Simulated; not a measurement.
# ZrSi: geometry relaxation (part 1 of 2)

- system: ZrSi (Cmcm, 4 atoms in the cell)
- method: DFT PBE, scalar-relativistic, plane waves, PAW, no spin polarisation

Figures and captions count atoms from 1; the log counts them from 0 in places.

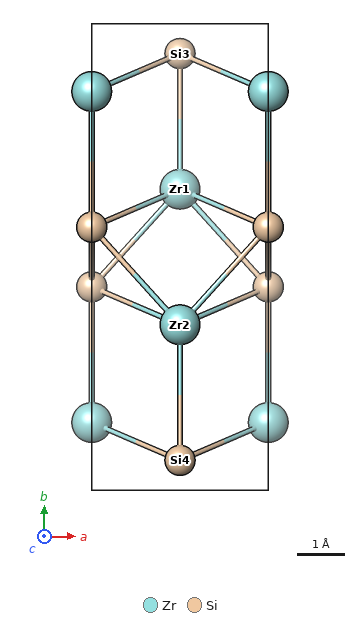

*The starting structure (ball-and-stick view of the cell 2 times as large as that of the calculation, set on its symmetry axes, along the c axis; atoms are numbered from 1 in the order of the input). An atom can appear more than once, as a periodic image.*

Input
```yaml
crystal:
  lattice:
    - [1.8867226908, -4.9857321792, 0.0]
    - [1.8867226908, 4.9857321792, 0.0]
    - [0.0, 0.0, 3.7182032155]
  atoms:
    - { symbol: Zr, position: [0.85475, 0.14525, 0.25] }
    - { symbol: Zr, position: [0.14525, 0.85475, 0.75] }
    - { symbol: Si, position: [0.564, 0.436, 0.25] }
    - { symbol: Si, position: [0.436, 0.564, 0.75] }
basis:
  ecutwfc: 420
  ecutrho_ratio: 4
kpoints:
  mp_grid: { grid: [6, 6, 6] }
hamiltonian:
  xc: pbe
scf:
  occupations: { method: gaussian, width: 0.05 }
output:
  forces: true
  stress: true
  eigenvalues: true
relax:
  f_tol: 0.015
  max_steps: 40
  cell: { stress_tol: 0.15, fix: [volume] }
```

Machine: 4 threads of Arm Neoverse V1, 24 GiB of memory available, shared host.

Run as:
```bash
dft run input.yaml --threads 4 --pin off --max-ram 8192MiB --backend cpu --events-out ev --progress --plain --runs-dir out
```

The program's output
```
Engine: dft, aarch64-unknown-linux-gnu
Pseudopotentials: kind: paw
Pseudopotential: Zr, paw, valence charge 12, recommended cutoff 420 eV (normal), Zr.paw
Pseudopotential: Si, paw, valence charge 4, recommended cutoff 420 eV (normal), Si.paw
Functional definition: PBE
  parameter kappa = 0.804
  parameter beta = 0.06672455060314922
  exchange = pbe_x(kappa = kappa, mu = beta*pi^2/3)
  correlation = pbe_c(beta = beta)
Crystal: 4 atoms, lattice volume = 69.952 Å³
Basis set: ecut = 420 eV, 1359 PW (Γ), exchange–correlation on 72×72×50 points (8 copies of the dense FFT grid, shifted against one another)
Bands: 20, of which v1, the nominal top of the filled ones, is band 16 counted from 1 (15 counted from 0)
Symmetry: 8 space group operations
Space group: Cmcm (ITA 63), of the structure as read, at distance tolerance 4.1e-5 Å
k-points: 52 of 216
Non-local potential: Zr, projectors of the file, l = 0: 3, l = 1: 2, l = 2: 2, l = 3: 2
Non-local potential: Si, projectors of the file, l = 0: 2, l = 1: 2, l = 2: 2
PAW form: soft (Blöchl's): semilocal exchange-correlation on the pseudo side does not see the compensation charge
PAW one-centre angular grid: Zr, 590 points (default); XC on 64 Gauss nodes
PAW one-centre angular grid: Si, 110 points (default); XC on 64 Gauss nodes
Initial density: superposition of atomic densities (neutral atoms: chi_scale 0, normalization atom), corrected by the library's trained network
Initial wavefunctions: pseudopotential atomic-orbital guess
Functional: x = pbe(κ = 0.804, μ = 0.2195149727645171), c = pbe(β = 0.06672455060314922)
SCF iter   1: F=—  HF=-9642.742374 eV  |F-HF|=—  |Δ(HF+E_count)|=         —  Δρ=2.33e-3  dr2=6.89e-3  ethr=1.77e-3  ⟨swp⟩=5.5  Hψ=5230  notcnv=0
preconditioner: auto → Kerker (q_TF=auto, 2.395 Å⁻¹)  [metal: Δε(μ)=0.025 eV  Ē_g=5.958 eV  σ=0.050 eV  W_gap=0.27  n_scr=12 (ndim 8)  ℏωp=17.8 eV  f_vac=0.000  D(μ)=1.76/eV (n_scr^D=12)]
SCF iter   2: F=—  HF=-9642.741214 eV  |F-HF|=—  |Δ(HF+E_count)|=   1.16e-3  Δρ=1.26e-3  dr2=1.59e-3  ethr=2.15e-5  ⟨swp⟩=1.5  Hψ=1558  notcnv=0  defer=1
SCF iter   3: F=—  HF=-9642.741060 eV  |F-HF|=—  |Δ(HF+E_count)|=   1.53e-4  Δρ=3.03e-4  dr2=9.50e-5  ethr=4.96e-6  ⟨swp⟩=2.1  Hψ=1360  notcnv=0  defer=1
SCF iter   4: F=—  HF=-9642.741057 eV  |F-HF|=—  |Δ(HF+E_count)|=   3.32e-6  Δρ=5.04e-5  dr2=1.59e-6  ethr=2.97e-7  ⟨swp⟩=2.0  Hψ=1547  notcnv=0  defer=1
iter 5 did not close the SCF: its close was put off for the readings that it lacked (scf_convergence_deferred on its scf_iter line)
SCF iter   5: F=-9642.741057 eV  HF=-9642.741057 eV  |F-HF|=5.83e-9  |Δ(HF+E_count)|=   3.58e-8  Δρ=1.11e-5  dr2=7.67e-8  ethr=4.98e-9  ⟨swp⟩=2.3  Hψ=1634  notcnv=0  defer=1
SCF iter   6: F=-9642.741057 eV  HF=-9642.741057 eV  |F-HF|=3.09e-11  |Δ(HF+E_count)|=   7.47e-9  Δρ=1.50e-6  dr2=1.15e-9  ethr=2.40e-10  ⟨swp⟩=3.1  Hψ=3656  notcnv=0
SCF 1 converged in 6 iterations: F = -9642.741057 eV  dr2 = 1.15e-9
  greatest PAW one-centre occupation: 0.996 electrons in one spin orbital (limit 2), on the Zr atom at site 1 (counted from 0), in its partial waves of l = 0
relax step   1: F+E_penalty+E_count = -9642.74105709 eV  Δ(F+E_penalty+E_count) = +0.000e0 eV  max|allowed force component| = 2.216e0 eV/Å  Δτ_max = 0.0000 Å  P = +3.494 GPa  Ω = 69.952 Å³  fix = [volume]  reactions: volume +3.494 GPa  (6 SCF iters, dr2 threshold 1.00e-7 eV, accepted)
Basis set: ecut = 420 eV, 1363 PW (Γ), exchange–correlation on 72×72×50 points (8 copies of the dense FFT grid, shifted against one another)
Initial density: handed on by an earlier stage of this run
Initial wavefunctions: those handed on with the density
iter 1 solved again at ethr=1.52e-3 eV; its pass at ethr=3.10e-3 eV (dr2=4.88e-1 eV) is discarded
SCF iter   1: F=—  HF=-9642.994561 eV  |F-HF|=—  |Δ(HF+E_count)|=         —  Δρ=1.39e-2  dr2=5.03e-1  ethr=1.52e-3  ⟨swp⟩=1.0  Hψ=6562  notcnv=0
preconditioner: auto → none  [insulator: Δε(μ)=0.138 eV  Ē_g=5.808 eV  σ=0.050 eV  W_gap=0.84  n_scr=12 (ndim 8)  ℏωp=17.8 eV  f_vac=0.000  D(μ)=0.92/eV (n_scr^D=2)  ε∞_Penn≈10.4]
SCF iter   2: F=—  HF=-9642.898826 eV  |F-HF|=—  |Δ(HF+E_count)|=   9.57e-2  Δρ=7.44e-3  dr2=1.48e-1  ethr=1.52e-3  ⟨swp⟩=3.1  Hψ=1917  notcnv=0
SCF iter   3: F=—  HF=-9642.860542 eV  |F-HF|=—  |Δ(HF+E_count)|=   3.83e-2  Δρ=2.09e-3  dr2=2.18e-3  ethr=4.62e-4  ⟨swp⟩=2.3  Hψ=1959  notcnv=0  defer=5
SCF iter   4: F=—  HF=-9642.859919 eV  |F-HF|=—  |Δ(HF+E_count)|=   6.22e-4  Δρ=4.03e-4  dr2=4.40e-5  ethr=6.80e-6  ⟨swp⟩=2.2  Hψ=1780  notcnv=0  defer=5
SCF iter   5: F=—  HF=-9642.859924 eV  |F-HF|=—  |Δ(HF+E_count)|=   5.23e-6  Δρ=8.24e-5  dr2=2.12e-6  ethr=1.38e-7  ⟨swp⟩=2.1  Hψ=1444  notcnv=0  defer=5
SCF iter   6: F=-9642.859925 eV  HF=-9642.859925 eV  |F-HF|=9.25e-9  |Δ(HF+E_count)|=   4.75e-7  Δρ=1.06e-5  dr2=3.82e-8  ethr=1.25e-9  ⟨swp⟩=5.5  Hψ=4776  notcnv=0
SCF 2 converged in 6 iterations: F = -9642.859925 eV  dr2 = 3.82e-8
relax step   2: F+E_penalty+E_count = -9642.85992495 eV  Δ(F+E_penalty+E_count) = -1.189e-1 eV  max|allowed force component| = 1.467e0 eV/Å  Δτ_max = 0.1014 Å  P = +2.616 GPa  Ω = 69.952 Å³  energy of the carried Pulay correction = -6.615e-18 eV  fix = [volume]  reactions: volume +2.616 GPa  (6 SCF iters, dr2 threshold 4.00e-7 eV, accepted)
iter 1 solved again at ethr=1.12e-3 eV; its pass at ethr=3.10e-3 eV (dr2=3.58e-1 eV) is discarded
SCF iter   1: F=—  HF=-9643.122569 eV  |F-HF|=—  |Δ(HF+E_count)|=         —  Δρ=1.32e-2  dr2=3.62e-1  ethr=1.12e-3  ⟨swp⟩=1.0  Hψ=6697  notcnv=0
preconditioner: auto → Kerker (q_TF=auto, 2.395 Å⁻¹)  [metal: Δε(μ)=0.042 eV  Ē_g=5.862 eV  σ=0.050 eV  W_gap=0.44  n_scr=12 (ndim 8)  ℏωp=17.8 eV  f_vac=0.000  D(μ)=1.19/eV (n_scr^D=4)]
SCF iter   2: F=—  HF=-9643.063636 eV  |F-HF|=—  |Δ(HF+E_count)|=   5.89e-2  Δρ=8.04e-3  dr2=1.49e-1  ethr=1.12e-3  ⟨swp⟩=1.0  Hψ=1040  notcnv=0
SCF iter   3: F=—  HF=-9643.021140 eV  |F-HF|=—  |Δ(HF+E_count)|=   4.25e-2  Δρ=1.16e-3  dr2=1.18e-3  ethr=4.66e-4  ⟨swp⟩=2.1  Hψ=1608  notcnv=0
SCF iter   4: F=—  HF=-9643.020810 eV  |F-HF|=—  |Δ(HF+E_count)|=   3.30e-4  Δρ=1.83e-4  dr2=2.58e-5  ethr=3.68e-6  ⟨swp⟩=2.1  Hψ=1663  notcnv=0
SCF iter   5: F=—  HF=-9643.020805 eV  |F-HF|=—  |Δ(HF+E_count)|=   5.77e-6  Δρ=3.50e-5  dr2=7.54e-7  ethr=8.06e-8  ⟨swp⟩=2.2  Hψ=1432  notcnv=0
SCF iter   6: F=-9643.020805 eV  HF=-9643.020805 eV  |F-HF|=6.75e-10  |Δ(HF+E_count)|=   9.77e-8  Δρ=7.28e-6  dr2=3.16e-8  ethr=1.25e-9  ⟨swp⟩=5.4  Hψ=4525  notcnv=0
the search or the solves at the SCF's close seem to have found levels that the self-consistency loop had missed (the run counts 1). By its estimate they hold under 1e-12 electrons; where the run keeps them, the occupations were computed again with them
SCF 3 converged in 6 iterations: F = -9643.020805 eV  dr2 = 3.16e-8
relax step   3: F+E_penalty+E_count = -9643.02080471 eV  Δ(F+E_penalty+E_count) = -1.609e-1 eV  max|allowed force component| = 6.066e-1 eV/Å  Δτ_max = 0.1530 Å  P = +2.491 GPa  Ω = 69.952 Å³  fix = [volume]  reactions: volume +2.491 GPa  (6 SCF iters, dr2 threshold 4.00e-7 eV, accepted)
Basis set: ecut = 420 eV, 1355 PW (Γ), exchange–correlation on 72×72×50 points (8 copies of the dense FFT grid, shifted against one another)
iter 1 solved again at ethr=1.99e-4 eV; its pass at ethr=3.10e-3 eV (dr2=6.38e-2 eV) is discarded
SCF iter   1: F=—  HF=-9643.084476 eV  |F-HF|=—  |Δ(HF+E_count)|=         —  Δρ=5.40e-3  dr2=6.36e-2  ethr=1.99e-4  ⟨swp⟩=1.0  Hψ=6378  notcnv=0
preconditioner: auto → none  [insulator: Δε(μ)=0.091 eV  Ē_g=5.852 eV  σ=0.050 eV  W_gap=0.65  n_scr=12 (ndim 8)  ℏωp=17.8 eV  f_vac=0.000  D(μ)=0.77/eV (n_scr^D=2)  ε∞_Penn≈10.2]
SCF iter   2: F=—  HF=-9643.071382 eV  |F-HF|=—  |Δ(HF+E_count)|=   1.31e-2  Δρ=2.84e-3  dr2=1.90e-2  ethr=1.99e-4  ⟨swp⟩=3.0  Hψ=1875  notcnv=0
SCF iter   3: F=—  HF=-9643.066464 eV  |F-HF|=—  |Δ(HF+E_count)|=   4.92e-3  Δρ=1.07e-3  dr2=6.15e-4  ethr=5.94e-5  ⟨swp⟩=2.0  Hψ=1718  notcnv=0
SCF iter   4: F=—  HF=-9643.066342 eV  |F-HF|=—  |Δ(HF+E_count)|=   1.22e-4  Δρ=2.70e-4  dr2=2.14e-5  ethr=1.92e-6  ⟨swp⟩=2.7  Hψ=1919  notcnv=0
SCF iter   5: F=—  HF=-9643.066352 eV  |F-HF|=—  |Δ(HF+E_count)|=   9.72e-6  Δρ=6.33e-5  dr2=2.40e-6  ethr=6.68e-8  ⟨swp⟩=2.2  Hψ=1466  notcnv=0
SCF iter   6: F=-9643.066352 eV  HF=-9643.066352 eV  |F-HF|=1.76e-8  |Δ(HF+E_count)|=   2.59e-7  Δρ=8.99e-6  dr2=4.49e-8  ethr=1.25e-9  ⟨swp⟩=5.1  Hψ=4678  notcnv=0
SCF 4 converged in 6 iterations: F = -9643.066352 eV  dr2 = 4.49e-8
relax step   4: F+E_penalty+E_count = -9643.06635174 eV  Δ(F+E_penalty+E_count) = -4.555e-2 eV  max|allowed force component| = 4.797e-2 eV/Å  Δτ_max = 0.0521 Å  P = +1.802 GPa  Ω = 69.952 Å³  energy of the carried Pulay correction = +4.410e-18 eV  fix = [volume]  reactions: volume +1.802 GPa  (6 SCF iters, dr2 threshold 4.00e-7 eV, accepted)
iter 1 solved again at ethr=9.22e-7 eV; its pass at ethr=3.10e-3 eV (dr2=2.95e-4 eV) is discarded
SCF iter   1: F=—  HF=-9643.067457 eV  |F-HF|=—  |Δ(HF+E_count)|=         —  Δρ=5.19e-4  dr2=3.53e-4  ethr=9.22e-7  ⟨swp⟩=2.2  Hψ=6146  notcnv=0
preconditioner: auto → none  [insulator: Δε(μ)=0.147 eV  Ē_g=5.870 eV  σ=0.050 eV  W_gap=0.85  n_scr=12 (ndim 8)  ℏωp=17.8 eV  f_vac=0.000  D(μ)=0.89/eV (n_scr^D=2)  ε∞_Penn≈10.2]
SCF iter   2: F=—  HF=-9643.067373 eV  |F-HF|=—  |Δ(HF+E_count)|=   8.43e-5  Δρ=2.08e-4  dr2=7.14e-5  ethr=9.22e-7  ⟨swp⟩=2.0  Hψ=1506  notcnv=0
SCF iter   3: F=—  HF=-9643.067356 eV  |F-HF|=—  |Δ(HF+E_count)|=   1.69e-5  Δρ=8.60e-5  dr2=7.73e-6  ethr=2.23e-7  ⟨swp⟩=2.0  Hψ=1531  notcnv=0
SCF iter   4: F=—  HF=-9643.067354 eV  |F-HF|=—  |Δ(HF+E_count)|=   1.54e-6  Δρ=3.39e-5  dr2=8.06e-7  ethr=2.41e-8  ⟨swp⟩=2.1  Hψ=1327  notcnv=0
iter 5 did not close the SCF: its close was put off for the readings that it lacked (scf_convergence_deferred on its scf_iter line)
SCF iter   5: F=-9643.067354 eV  HF=-9643.067354 eV  |F-HF|=9.19e-10  |Δ(HF+E_count)|=   1.07e-7  Δρ=7.44e-6  dr2=2.55e-8  ethr=2.52e-9  ⟨swp⟩=2.0  Hψ=1354  notcnv=0
SCF iter   6: F=-9643.067354 eV  HF=-9643.067354 eV  |F-HF|=2.22e-10  |Δ(HF+E_count)|=   3.97e-9  Δρ=8.64e-7  dr2=4.94e-10  ethr=7.95e-11  ⟨swp⟩=2.0  Hψ=3111  notcnv=0
SCF 5 converged in 6 iterations: F = -9643.067354 eV  dr2 = 4.94e-10
relax step   5: F+E_penalty+E_count = -9643.06735428 eV  Δ(F+E_penalty+E_count) = -1.003e-3 eV  max|allowed force component| = 6.858e-3 eV/Å  Δτ_max = 0.0020 Å  P = +1.826 GPa  Ω = 69.952 Å³  energy of the carried Pulay correction = -6.615e-18 eV  fix = [volume]  reactions: volume +1.826 GPa  (6 SCF iters, dr2 threshold 4.00e-7 eV, accepted)
Basis set: ecut = 420 eV, 1363 PW (Γ), exchange–correlation on 72×72×54 points (8 copies of the dense FFT grid, shifted against one another)
Initial wavefunctions: pseudopotential atomic-orbital guess (no wavefunctions were taken with the density)
iter 1 solved again at ethr=8.46e-8 eV; its pass at ethr=3.10e-3 eV (dr2=2.71e-5 eV) is discarded
SCF iter   1: F=—  HF=-9643.067354 eV  |F-HF|=—  |Δ(HF+E_count)|=         —  Δρ=1.21e-5  dr2=1.08e-8  ethr=8.46e-8  ⟨swp⟩=3.0  Hψ=8454  notcnv=0
preconditioner: auto → none  [insulator: Δε(μ)=0.146 eV  Ē_g=5.871 eV  σ=0.050 eV  W_gap=0.85  n_scr=12 (ndim 8)  ℏωp=17.8 eV  f_vac=0.000  D(μ)=0.89/eV (n_scr^D=2)  ε∞_Penn≈10.2]
SCF iter   2: F=—  HF=-9643.067363 eV  |F-HF|=—  |Δ(HF+E_count)|=   9.72e-6  Δρ=5.97e-6  dr2=2.50e-9  ethr=3.36e-11  ⟨swp⟩=2.2  Hψ=1872  notcnv=0
SCF iter   3: F=—  HF=-9643.067363 eV  |F-HF|=—  |Δ(HF+E_count)|=   1.74e-8  Δρ=1.33e-6  dr2=8.95e-10  ethr=7.82e-12  ⟨swp⟩=3.0  Hψ=1926  notcnv=0
iter 4 did not close the SCF: its close was put off for the readings that it lacked (scf_convergence_deferred on its scf_iter line)
SCF iter   4: F=-9643.067363 eV  HF=-9643.067363 eV  |F-HF|=1.82e-12  |Δ(HF+E_count)|=  5.40e-10  Δρ=3.12e-7  dr2=5.34e-11  ethr=2.80e-12  ⟨swp⟩=2.0  Hψ=1446  notcnv=0
iter 5 did not close the SCF: its close was put off for the readings that it lacked (scf_convergence_deferred on its scf_iter line)
SCF iter   5: F=-9643.067363 eV  HF=-9643.067363 eV  |F-HF|=0.00e0  |Δ(HF+E_count)|=  2.73e-11  Δρ=1.11e-7  dr2=4.91e-12  ethr=1.00e-12  ⟨swp⟩=1.7  Hψ=1213  notcnv=0
SCF iter   6: F=-9643.067363 eV  HF=-9643.067363 eV  |F-HF|=3.64e-12  |Δ(HF+E_count)|=  1.82e-12  Δρ=3.85e-8  dr2=2.62e-13  ethr=1.00e-12  ⟨swp⟩=2.0  Hψ=2714  notcnv=0
SCF 6 converged in 6 iterations: F = -9643.067363 eV  dr2 = 2.62e-13
relax step   6: F+E_penalty+E_count = -9643.06736348 eV  Δ(F+E_penalty+E_count) = -9.192e-6 eV  max|allowed force component| = 6.847e-3 eV/Å  Δτ_max = 0.0000 Å  P = +1.824 GPa  Ω = 69.952 Å³  fix = [volume]  reactions: volume +1.824 GPa  stress off target by 1.82e-2 GPa on what of the cell is left free  SCF on the basis re-selected at this cell (its energy is not comparable with the rows above)  (6 SCF iters)
```

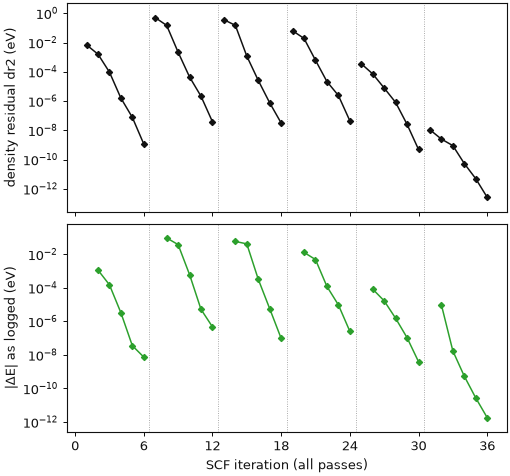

*Convergence of the self-consistent field: density residual dr2 and size of the energy change against the SCF iteration. The dotted lines part the SCF passes of the relaxation: geometry steps, rejected trials and re-solves on a re-selected basis.*

The 6 passes take 6 iterations each, 36 in all.

Timing: the PBE fixed-volume relaxation behind this (4 atoms in its input) took 8 s of wall time on 4 threads of Arm Neoverse V1. The machine was shared with other jobs. The program was a development build.
